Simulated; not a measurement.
**Si(111) with OH, oxygen in 2 back bonds: bands and core levels**

Wanted: the XPS lines and the band structure of Si(111) with OH, oxygen in 2 back bonds.

Main program and level: unnamed code; DFT, PBE, plane-wave PAW, default files, scalar-relativistic.

## 1. The structure

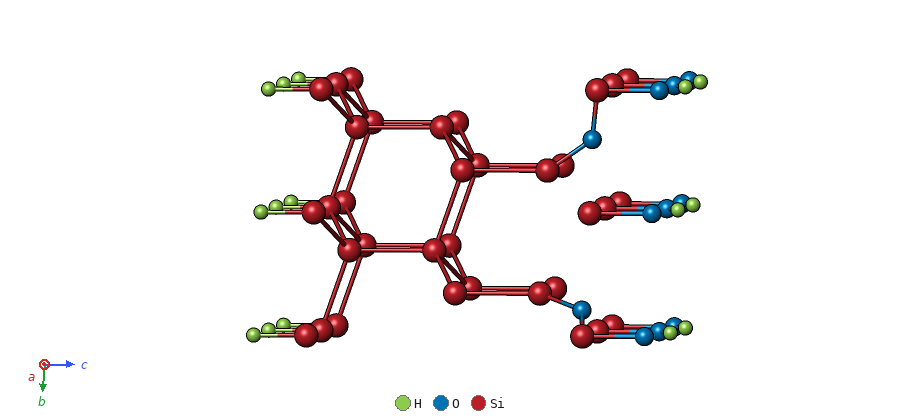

The starting structure, seen from the side, with the c axis across the page (hydrogen green, oxygen blue, silicon red). Some periodic images of atoms are drawn too.

The cell holds 38 atoms: 8 H, 6 O and 24 Si. Cell: a = 7.679 Å, b = 7.679 Å, c = 25.234 Å, α = 90.0°, β = 90.0°, γ = 60.0°. It derives from Si. How the cell was made: terminated face; group: OH; share of top atoms: 1; rest: H; oxygen in back bonds: 2; lower face: H. Regions: ad, 10 atoms (6 O and 4 H); L1, 4 atoms (4 Si); L2, 4 atoms (4 Si); L3, 4 atoms (4 Si); mid, 4 atoms (4 Si); rest, 12 atoms (8 Si and 4 H). Vacuum lies along c.

## 2. Relaxing the atoms

Levels and vacuum steps follow bond lengths, so the atoms are relaxed first. 12 atoms are held to stand for the bulk. A dipole correction cancels the field between unlike faces.

Contents of input.yaml:

```yaml
crystal:
  lattice:
    - [7.6791796437, 0.0, 0.0]
    - [3.8395898218, 6.6503646517, 0.0]
    - [0.0, 0.0, 25.2337769138]
  atoms:
    - { symbol: H, position: [0.114595574, 0.0, 0.722594044] }
    - { symbol: H, position: [0.614595574, 0.0, 0.722594044] }
    - { symbol: H, position: [0.114595574, 0.5, 0.722594044] }
    - { symbol: H, position: [0.614595574, 0.5, 0.722594044] }
    - { symbol: O, position: [0.0, 0.0, 0.706742275] }
    - { symbol: O, position: [0.5, 0.0, 0.706742275] }
    - { symbol: O, position: [0.0, 0.5, 0.706742275] }
    - { symbol: O, position: [0.5, 0.5, 0.706742275] }
    - { symbol: Si, position: [0.0, 0.0, 0.638579669] }
    - { symbol: Si, position: [0.5, 0.0, 0.638579669] }
    - { symbol: Si, position: [0.0, 0.5, 0.638579669] }
    - { symbol: Si, position: [0.5, 0.5, 0.638579669] }
    - { symbol: O, position: [0.897870705, 0.20425859, 0.632957186] }
    - { symbol: O, position: [0.897870705, 0.897870705, 0.632957186] }
    - { symbol: Si, position: [0.833333333, 0.333333333, 0.583742338] }
    - { symbol: Si, position: [0.333333333, 0.333333333, 0.583742338] }
    - { symbol: Si, position: [0.833333333, 0.833333333, 0.583742338] }
    - { symbol: Si, position: [0.333333333, 0.833333333, 0.583742338] }
    - { symbol: Si, position: [0.833333333, 0.333333333, 0.490563303] }
    - { symbol: Si, position: [0.333333333, 0.333333333, 0.490563303] }
    - { symbol: Si, position: [0.833333333, 0.833333333, 0.490563303] }
    - { symbol: Si, position: [0.333333333, 0.833333333, 0.490563303] }
    - { symbol: Si, position: [0.166666667, 0.166666667, 0.459503625] }
    - { symbol: Si, position: [0.666666667, 0.166666667, 0.459503625] }
    - { symbol: Si, position: [0.166666667, 0.666666667, 0.459503625] }
    - { symbol: Si, position: [0.666666667, 0.666666667, 0.459503625] }
    - { symbol: Si, position: [0.166666667, 0.166666667, 0.36632459] }
    - { symbol: Si, position: [0.666666667, 0.166666667, 0.36632459] }
    - { symbol: Si, position: [0.166666667, 0.666666667, 0.36632459] }
    - { symbol: Si, position: [0.666666667, 0.666666667, 0.36632459] }
    - { symbol: Si, position: [0.0, 0.0, 0.335264912] }
    - { symbol: Si, position: [0.5, 0.0, 0.335264912] }
    - { symbol: Si, position: [0.0, 0.5, 0.335264912] }
    - { symbol: Si, position: [0.5, 0.5, 0.335264912] }
    - { symbol: H, position: [0.0, 0.0, 0.277405956] }
    - { symbol: H, position: [0.5, 0.0, 0.277405956] }
    - { symbol: H, position: [0.0, 0.5, 0.277405956] }
    - { symbol: H, position: [0.5, 0.5, 0.277405956] }
kpoints:
  mp_grid: { grid: [3, 3, 1] }
scf:
  occupations: { method: fermi_dirac, width: 0.02 }
  n_extra_bands: 26
hamiltonian:
  xc: pbe
  pseudopotentials: { kind: paw }
output:
  forces: true
  write_potential: true
  volumetric_format: []
efield:
  axis: 3
  dipole_correction: true
relax:
  f_tol: 0.03
  max_steps: 70
  constraints: [{ sites: [26, 27, 28, 29, 30, 31, 32, 33, 34, 35, 36, 37] }]
```

Run with:

```sh
$ dft run input.yaml --threads 8 --pin off --max-ram 24576MiB --backend cpu --events-out ev --progress --plain --runs-dir out
```

Numbers of over 12 decimals in the logs are rounded to 6 here.

Output:

```text
scf.n_extra_bands = 26 over 70 filled bands (N_el = 140.0): the run solves 96 bands
Engine: dft, aarch64-unknown-linux-gnu
Pseudopotentials: kind: paw
Pseudopotential: H, paw, valence charge 1, recommended cutoff 420 eV (normal), H.paw
Pseudopotential: O, paw, valence charge 6, recommended cutoff 420 eV (normal), O.paw
Pseudopotential: Si, paw, valence charge 4, recommended cutoff 420 eV (normal), Si.paw
Functional definition: PBE
  parameter kappa = 0.804
  parameter beta = 0.066725
  exchange = pbe_x(kappa = kappa, mu = beta*pi^2/3)
  correlation = pbe_c(beta = beta)
Crystal: 38 atoms, lattice volume = 1288.672 Å³
Basis set: ecut = 420 eV, 25063 PW (Γ), exchange–correlation on 108×108×360 points (8 copies of the dense FFT grid, shifted against one another)
Bands: 96, of which v1, the nominal top of the filled ones, is band 70 counted from 1 (69 counted from 0)
Symmetry: 1 space group operations
Space group: P1 (ITA 1), of the structure as read, at distance tolerance 1.1e-4 Å
k-points: 5 of 9 (time reversal used)
Non-local potential: H, projectors of the file, l = 0: 2, l = 1: 1
Non-local potential: O, projectors of the file, l = 0: 2, l = 1: 2, l = 2: 1
Non-local potential: Si, projectors of the file, l = 0: 2, l = 1: 2, l = 2: 2
PAW form: soft (Blöchl's): semilocal exchange-correlation on the pseudo side does not see the compensation charge
PAW one-centre angular grid: H, 110 points (default); XC on 64 Gauss nodes
PAW one-centre angular grid: O, 110 points (default); XC on 64 Gauss nodes
PAW one-centre angular grid: Si, 110 points (default); XC on 64 Gauss nodes
Initial density: superposition of atomic densities (neutral atoms: chi_scale 0, normalization atom), corrected by the library's trained network
Initial wavefunctions: pseudopotential atomic-orbital guess
Functional: x = pbe(κ = 0.804, μ = 0.219515), c = pbe(β = 0.066725)
SCF iter   1: F=—  HF=-18781.405117 eV  |F-HF|=—  |Δ(HF+E_count)|=         —  Δρ=3.62e-3  dr2=6.15e-1  ethr=1.77e-3  p=-0.013 e·Å  D=-1.83e-3 V/Å  ΔV_dip=0.05 eV  dr2_dipole=7.57e-2  V_vac-E_F(+/−)=3.62/3.57 eV  ⟨swp⟩=8.2  Hψ=2679  notcnv=0  defer=37
efield: sawtooth ramp at fractional position 0.9500 (placed from the atoms, in the widest stretch of the axis that holds none; the zero of the levels goes with the place), width 0.1000; the density the first Hamiltonian is built on has a dipole p = -0.013 e·Å; the dipole correction subtracts the counter field D = -1.83e-3 V/Å, which shifts the + side's vacuum level by +0.05 eV against the − side's; the planar-averaged density in the ramp window peaks in size at 1.2e-5 e/Å³
preconditioner: auto → Resta (q_TF=auto, 1.885 Å⁻¹)  ε∞=3.1  [insulator: Δε(μ)=0.206 eV  Ē_g=8.040 eV  σ=0.020 eV  W_gap=0.99  n_scr=134 (ndim 8)  ℏωp=11.7 eV  f_vac=0.489  D(μ)=0.34/eV (n_scr^D=0)  ε∞_Penn≈3.1  vacuum switching on, ρ_ref=4.7e-3 e/Å³]
SCF iter   2: F=—  HF=-18781.424594 eV  |F-HF|=—  |Δ(HF+E_count)|=   1.95e-2  Δρ=3.33e-3  dr2=2.32e0  ethr=4.40e-4  p=-0.178 e·Å  D=-2.49e-2 V/Å  ΔV_dip=0.63 eV  dr2_dipole=9.23e-1  V_vac-E_F(+/−)=3.99/3.36 eV  ⟨swp⟩=3.0  Hψ=709  notcnv=0  defer=79  recentre
preconditioner: auto → LDOS  [metal: Δε(μ)=0.012 eV  Ē_g=7.937 eV  σ=0.020 eV  W_gap=0.14  n_scr=134 (ndim 8)  ℏωp=11.7 eV  f_vac=0.489  D(μ)=20.57/eV (n_scr^D=96)  β→1.0]
SCF iter   3: F=—  HF=-18781.357685 eV  |F-HF|=—  |Δ(HF+E_count)|=   6.69e-2  Δρ=2.39e-3  dr2=2.62e-1  ethr=4.40e-4  p=-0.034 e·Å  D=-4.72e-3 V/Å  ΔV_dip=0.12 eV  dr2_dipole=3.02e-2  V_vac-E_F(+/−)=3.69/3.57 eV  ⟨swp⟩=3.4  Hψ=568  notcnv=0  defer=79
SCF iter   4: F=—  HF=-18781.331518 eV  |F-HF|=—  |Δ(HF+E_count)|=   2.62e-2  Δρ=8.31e-4  dr2=1.57e-2  ethr=1.87e-4  p=-0.042 e·Å  D=-5.88e-3 V/Å  ΔV_dip=0.15 eV  dr2_dipole=1.29e-4  V_vac-E_F(+/−)=3.72/3.57 eV  ⟨swp⟩=3.0  Hψ=675  notcnv=0  defer=78
SCF iter   5: F=—  HF=-18781.329697 eV  |F-HF|=—  |Δ(HF+E_count)|=   1.82e-3  Δρ=2.62e-4  dr2=1.70e-3  ethr=1.12e-5  p=-0.050 e·Å  D=-6.98e-3 V/Å  ΔV_dip=0.18 eV  dr2_dipole=2.42e-4  V_vac-E_F(+/−)=3.78/3.60 eV  ⟨swp⟩=2.0  Hψ=767  notcnv=0  defer=78
SCF iter   6: F=—  HF=-18781.329814 eV  |F-HF|=—  |Δ(HF+E_count)|=   1.17e-4  Δρ=2.05e-4  dr2=4.97e-4  ethr=1.21e-6  p=-0.050 e·Å  D=-7.00e-3 V/Å  ΔV_dip=0.18 eV  dr2_dipole=2.47e-5  V_vac-E_F(+/−)=3.79/3.61 eV  ⟨swp⟩=2.6  Hψ=730  notcnv=0  defer=78
SCF iter   7: F=—  HF=-18781.329742 eV  |F-HF|=—  |Δ(HF+E_count)|=   7.27e-5  Δρ=4.46e-5  dr2=3.95e-5  ethr=3.55e-7  p=-0.049 e·Å  D=-6.88e-3 V/Å  ΔV_dip=0.17 eV  dr2_dipole=7.83e-6  V_vac-E_F(+/−)=3.79/3.61 eV  ⟨swp⟩=3.0  Hψ=699  notcnv=0  defer=78
SCF iter   8: F=-18781.329736 eV  HF=-18781.329745 eV  |F-HF|=9.30e-6  |Δ(HF+E_count)|=   3.76e-6  Δρ=1.61e-5  dr2=1.24e-5  ethr=1.61e-8  p=-0.048 e·Å  D=-6.77e-3 V/Å  ΔV_dip=0.17 eV  dr2_dipole=1.84e-6  V_vac-E_F(+/−)=3.79/3.62 eV  ⟨swp⟩=13.4  Hψ=4864  notcnv=0
SCF 1 converged in 8 iterations: F = -18781.329736 eV  dr2 = 1.24e-5
  greatest PAW one-centre occupation: 0.904 electrons in one spin orbital (limit 2), on the O atom at site 12 (counted from 0), in its partial waves of l = 0
relax step   1: F+E_penalty+E_count = -18781.32973611 eV  Δ(F+E_penalty+E_count) = +0.000e0 eV  max|allowed force component| = 1.670e1 eV/Å  Δτ_max = 0.0000 Å  (8 SCF iters, dr2 threshold 2.25e-5 eV, accepted)
Initial density: handed on by an earlier stage of this run
Initial wavefunctions: those handed on with the density
iter 1 solved again at ethr=9.98e-4 eV; its pass at ethr=3.10e-3 eV (dr2=1.40e0 eV) is discarded
SCF iter   1: F=—  HF=-18788.592178 eV  |F-HF|=—  |Δ(HF+E_count)|=         —  Δρ=1.23e-2  dr2=1.46e0  ethr=9.98e-4  p=-0.048 e·Å  D=-6.77e-3 V/Å  ΔV_dip=0.17 eV  dr2_dipole=7.30e-2  V_vac-E_F(+/−)=3.92/3.75 eV  ⟨swp⟩=1.6  Hψ=2228  notcnv=0  defer=42
efield: sawtooth ramp at fractional position 0.9500 (handed on by an earlier solve), width 0.1000; the density the first Hamiltonian is built on has a dipole p = -0.048 e·Å; the dipole correction subtracts the counter field D = -6.77e-3 V/Å, which shifts the + side's vacuum level by +0.17 eV against the − side's; the planar-averaged density in the ramp window peaks in size at 8.0e-7 e/Å³
preconditioner: auto → Resta (q_TF=auto, 1.885 Å⁻¹)  ε∞=3.1  [insulator: Δε(μ)=0.608 eV  Ē_g=8.041 eV  σ=0.020 eV  W_gap=1.00  n_scr=134 (ndim 8)  ℏωp=11.7 eV  f_vac=0.492  D(μ)=0.00/eV (n_scr^D=0)  ε∞_Penn≈3.1  vacuum switching on, ρ_ref=4.7e-3 e/Å³]
[...]
SCF 22 converged in 7 iterations: F = -18793.514272 eV  dr2 = 9.29e-8
relax step  22: F+E_penalty+E_count = -18793.51427217 eV  Δ(F+E_penalty+E_count) = -5.621e-4 eV  max|allowed force component| = 2.492e-2 eV/Å  Δτ_max = 0.0339 Å  (7 SCF iters, accepted)
NSCF: frozen V_eff on 5 k-points
the band table was solved once a step of the walk had ended and its energy, with any forces and stress, was formed, with the checks that follow a solve (3139 applications of the Hamiltonian). They found nothing against the state; the energy, forces and stress were not computed again (output.eigenvalues in the input reference)
WARN: The output density's exchange-correlation potential varies sharply where the density is thin. Do not read a vacuum level from v_tot or v_xc, or from such a field of the output density. On a cell that repeats whose density bears no net charge and no dipole along the vacuum's axis use v_es (v_loc + v_h of the components); under efield.dipole_correction with no amplitude use v_es + v_field, which holds any externa [...]
SCF converged after 7 iterations
Free energy (F): -18793.514272 eV
Harris-Foulkes:  -18793.514272 eV  (|F-HF|=6.98e-8)
Internal energy: -18793.514272 eV  (E = F + TS)
E sigma→0 (E₀):  -18793.514272 eV
Fermi energy:    0.293694 eV
Dipole field:    D = -0.010874 V/Å  (p = -0.077441 e·Å, saw-weighted, corrected)
Work function:   Φ+ = 4.4122 eV   Φ− = 4.1378 eV
Levels:          The Fermi level and band energies are counted from a zero that moves with the ramp; work functions are not
--- Per-component energies (eV) ---
  E_band       = -922.927014
  E_kinetic    = 2150.462037
  E_local      = -48210.188254  (includes V_loc(G=0)·N_el)
  E_nonlocal   = 924.164191
  E_hartree    = 23138.101014
  E_xc         = -1840.244614
  E_vxc        = -1780.606967  (∫ρ·V_xc dr)
  E_paw        = -13264.000942  (= ΣΔE_a)
  E_vpaw       = -283.965046  (= ΣTr[D̂ρ^β])
  E_aug_tail   = 0.005228  (compensation charges beyond the density's cutoff)
  E_efield     = 0.000421  (sawtooth field / dipole correction)
  E_vefield    = 0.983859  (∫n·V_field dr)
  E_ewald      = 18308.186646
  E_smearing   = -0.000000  (= −TS)
  E_closure    = -0.000000  (closes the sum)
  Σ components = -18793.514272   (vs F -18793.514272, Δ=0.00e0)
--- Forces (eV/Å), atoms counted from 1 ---
  atom   1  H     -0.00321923     0.00669145     0.00194500
  atom   2  H     -0.00480076    -0.00176837    -0.00201184
  atom   3  H     -0.00991204    -0.00923072    -0.00134623
  atom   4  H      0.00401435    -0.00173327    -0.00207855
  atom   5  O      0.00356337    -0.00416758     0.00694454
  atom   6  O      0.00687913    -0.00326956    -0.00413333
  atom   7  O      0.01140289     0.01116804    -0.00039620
  atom   8  O     -0.00383317     0.00232965     0.01030329
  atom   9  Si    -0.02491781    -0.00725784    -0.01868526
  atom  10  Si    -0.00564754     0.00888586    -0.00232300
  atom  11  Si    -0.00914758     0.00117218    -0.00602979
  atom  12  Si     0.00209146    -0.00666397    -0.00324358
  atom  13  O      0.02144103     0.00454885     0.00286730
  atom  14  O      0.01953063     0.01404911     0.00537935
  atom  15  Si    -0.00796756    -0.00886194    -0.00089836
  atom  16  Si     0.00508684     0.00300121    -0.00061896
  atom  17  Si     0.00165307    -0.00756206     0.00259538
  atom  18  Si    -0.00222817    -0.00352356     0.00961124
  atom  19  Si     0.00386454    -0.00186052     0.00271162
  atom  20  Si    -0.00558473    -0.00033919    -0.00049567
  atom  21  Si    -0.00618724     0.00328568    -0.00186503
  atom  22  Si    -0.00083010     0.00264763    -0.00026560
  atom  23  Si    -0.00011893     0.00121832    -0.00360004
  atom  24  Si     0.00117418     0.00087541     0.00330184
  atom  25  Si     0.00198838    -0.00240417     0.00314810
  atom  26  Si    -0.00017326    -0.00100182    -0.00080246
  atom  27  Si     0.01167533    -0.01905341    -0.18864020
  atom  28  Si    -0.06111650    -0.17928373    -0.06730624
  atom  29  Si    -0.02938838     0.04367770    -0.03979652
  atom  30  Si     0.08005647     0.15390639    -0.01541988
  atom  31  Si    -0.00001306     0.01407874     0.82740086
  atom  32  Si     0.02202873    -0.00183253     0.76627075
  atom  33  Si     0.00459374    -0.02085869     0.85695046
  atom  34  Si    -0.02356132     0.00424385     0.95774899
  atom  35  H      0.00232236    -0.00508188    -0.77693968
  atom  36  H     -0.01733681     0.00646454    -0.78454629
  atom  37  H     -0.00405553     0.00951226    -0.77270319
  atom  38  H      0.01662471    -0.00591523    -0.76322219
  max |Σ_I F_I| component: 1.89e-4 eV/Å
--- Band table (eV; the first three rows and the last of 5) ---
  k-point 0: bands = [... 66 lower, -0.8408, -0.7017, -0.3437, -0.3200, 0.9036, 0.9550, 1.0232, 1.3605, ... 22 higher]
  k-point 1: bands = [... 66 lower, -1.3570, -1.1193, -0.9385, -0.6180, 1.0846, 1.5045, 1.6914, 1.8037, ... 22 higher]
  k-point 2: bands = [... 66 lower, -1.3736, -1.0972, -1.0083, -0.7060, 1.0671, 1.4530, 1.6368, 1.7680, ... 22 higher]
  k-point 4: bands = [... 66 lower, -1.5272, -1.3376, -1.1413, -0.9647, 1.7273, 1.9220, 2.0914, 2.2282, ... 22 higher]
--- Relaxed structure (22 steps of the walk, 20 accepted, 0 SCFs on fresh bases) ---
  F+E_penalty+E_count = -18793.51427217 eV   max|allowed force component| = 2.492e-2 eV/Å
  atoms:
    - { symbol: H, position: [0.189947, 0.052661, 0.701415] }
    - { symbol: H, position: [0.496623, 0.113482, 0.701100] }
    - { symbol: H, position: [0.017316, 0.547118, 0.696695] }
    - { symbol: H, position: [0.588762, 0.507270, 0.698918] }
    - { symbol: O, position: [0.082367, 0.020962, 0.696488] }
    - { symbol: O, position: [0.471100, 0.014769, 0.684026] }
    - { symbol: O, position: [-0.00809578, 0.444013, 0.682354] }
    - { symbol: O, position: [0.488774, 0.485618, 0.681140] }
    - { symbol: Si, position: [0.056132, -0.042238, 0.636647] }
    - { symbol: Si, position: [0.507511, 0.000317444, 0.617419] }
    - { symbol: Si, position: [0.00149074, 0.445033, 0.615621] }
    - { symbol: Si, position: [0.477379, 0.514414, 0.614830] }
    - { symbol: O, position: [0.849467, 0.115546, 0.604419] }
    - { symbol: O, position: [0.998294, 0.778940, 0.639974] }
    - { symbol: Si, position: [0.798494, 0.337897, 0.580053] }
    - { symbol: Si, position: [0.330325, 0.328879, 0.583537] }
    - { symbol: Si, position: [0.838921, 0.781918, 0.591727] }
    - { symbol: Si, position: [0.338150, 0.843203, 0.584425] }
    - { symbol: Si, position: [0.827442, 0.337662, 0.488065] }
    - { symbol: Si, position: [0.334695, 0.331004, 0.490431] }
    - { symbol: Si, position: [0.840032, 0.830020, 0.496355] }
    - { symbol: Si, position: [0.330405, 0.836495, 0.491057] }
    - { symbol: Si, position: [0.163820, 0.168827, 0.459340] }
    - { symbol: Si, position: [0.668994, 0.160363, 0.459919] }
    - { symbol: Si, position: [0.167127, 0.665507, 0.460088] }
    - { symbol: Si, position: [0.665940, 0.673588, 0.460223] }
    - { symbol: Si, position: [0.166666667, 0.166666667, 0.36632459] }
    - { symbol: Si, position: [0.666667, 0.166666667, 0.36632459] }
    - { symbol: Si, position: [0.166667, 0.666666667, 0.36632459] }
    - { symbol: Si, position: [0.666667, 0.666666667, 0.36632459] }
    - { symbol: Si, position: [0.0, 0.0, 0.335265] }
    - { symbol: Si, position: [0.500000, 0.0, 0.335265] }
    - { symbol: Si, position: [-2.7755575615628914e-17, 0.5, 0.335265] }
    - { symbol: Si, position: [0.500000, 0.5, 0.335265] }
    - { symbol: H, position: [0.0, 0.0, 0.277406] }
    - { symbol: H, position: [0.500000, 0.0, 0.277406] }
    - { symbol: H, position: [-2.7755575615628914e-17, 0.5, 0.277406] }
    - { symbol: H, position: [0.500000, 0.5, 0.277406] }
```

It took 6.9 min on 8 threads of Arm Neoverse N1, shared host; peak memory 3 GiB.

Step by step:

| step | energy less that of the first step (eV) | largest force component (eV/Å) |
| --- | --- | --- |
| 1 | 0.0000 | 16.6952 |
| 2 | -6.9104 | 8.2733 |
| 3 | -10.0717 | 2.8893 |
| 4 | -11.0655 | 1.6930 |
| 5 | -11.4658 | 0.5071 |
| 6 | -11.6111 | 0.5633 |
| 7 | -11.6771 | 0.4445 |
| 8 | -11.7171 | 0.3922 |
| 9 | -11.7310 | 0.7232 |
| 10 | -11.7714 | 0.3217 |
| 11 | -11.8266 | 0.3227 |
| 12 | -11.8982 | 0.6786 |
| 13 | -11.9816 | 0.8260 |
| 14 | -12.0774 | 0.6315 |
| 15 | -12.1296 | 0.4253 |
| 16 | -12.1234 | 0.6414 |
| 17 | -12.1558 | 0.2022 |
| 18 | -12.1714 | 0.0999 |
| 19 | -12.1818 | 0.1105 |
| 20 | -12.1814 | 0.1600 |
| 21 | -12.1840 | 0.0230 |
| 22 | -12.1845 | 0.0249 |

Relaxation steps 16, 20 were tried and not accepted.

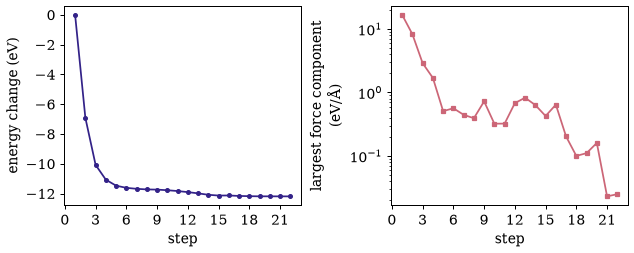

Energy and largest force along the relaxation.

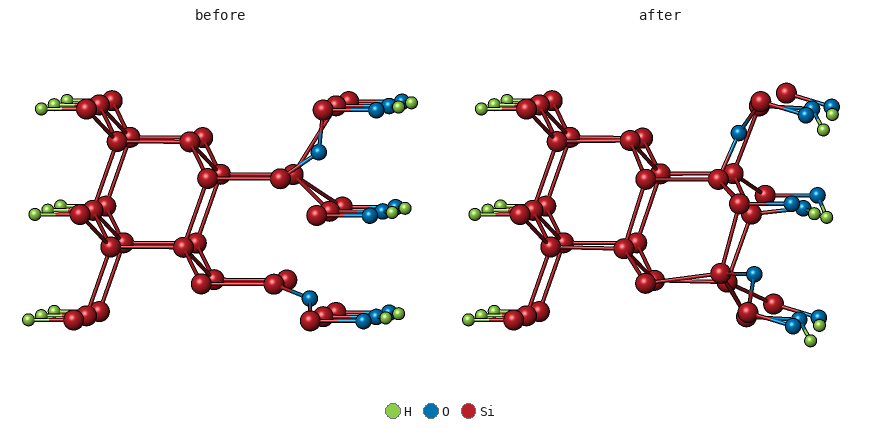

Before and after, at one scale.

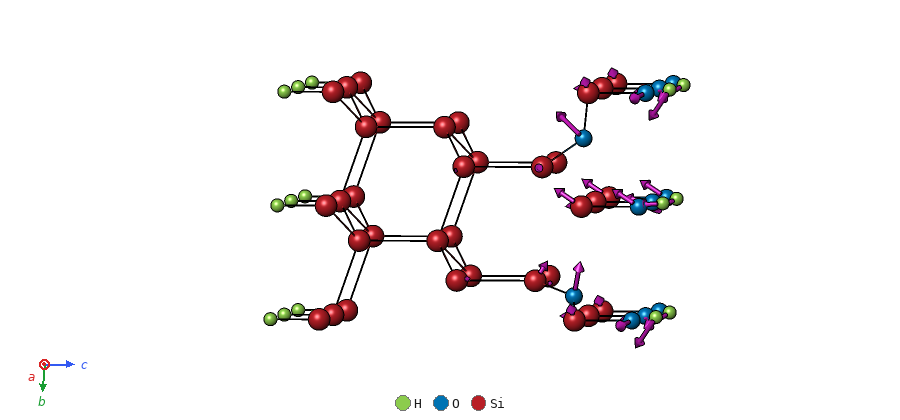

Displacements in the relaxation, exaggerated; the longest in the cell stands for 1.17 Å. Some periodic images of atoms are drawn too.

The atoms that moved most (Å):

| atom | dx | dy | dz | length |
| --- | --- | --- | --- | --- |
| O13 | -0.712 | -0.590 | -0.720 | 1.172 |
| H2 | -0.470 | 0.755 | -0.542 | 1.042 |
| H1 | 0.781 | 0.350 | -0.534 | 1.009 |
| H3 | -0.566 | 0.313 | -0.654 | 0.920 |
| O14 | 0.315 | -0.791 | 0.177 | 0.869 |
| O5 | 0.713 | 0.139 | -0.259 | 0.771 |
| O7 | -0.277 | -0.372 | -0.615 | 0.771 |
| Si11 | -0.200 | -0.366 | -0.579 | 0.714 |

Numbers from this step:

```
free energy                                                         : -18793.5143 eV
Fermi energy                                                        : 0.2937 eV
symmetry operations                                                 : 1
gap on the k-mesh                                                   : 1.224 eV
ionisation potential, upper face                                    : 5.026 eV
upper vacuum level less the lowest empty level (Kohn–Sham affinity) : 3.803 eV
ionisation potential, lower face                                    : 4.751 eV
```

The relaxation ends 321 meV an atom lower, with a largest force component of 0.025 eV/Å on the free atoms.

(Continued in part 2 of 3.)

[Logs are printed without paths, hosts, clocks, repeated set-up lines and the standing remarks that a program may print on its own settings, such as how far it seeks lower states.]

[Hosts, paths, dates, database ids (printed as entryN), source tags and the programs' standing remarks are cut or masked in the printed files.]

[Maps of the electrostatic potential energy from the program leave out the sawtooth potential of an applied field or a dipole correction, so their vacuum need not be flat; work functions include it.]
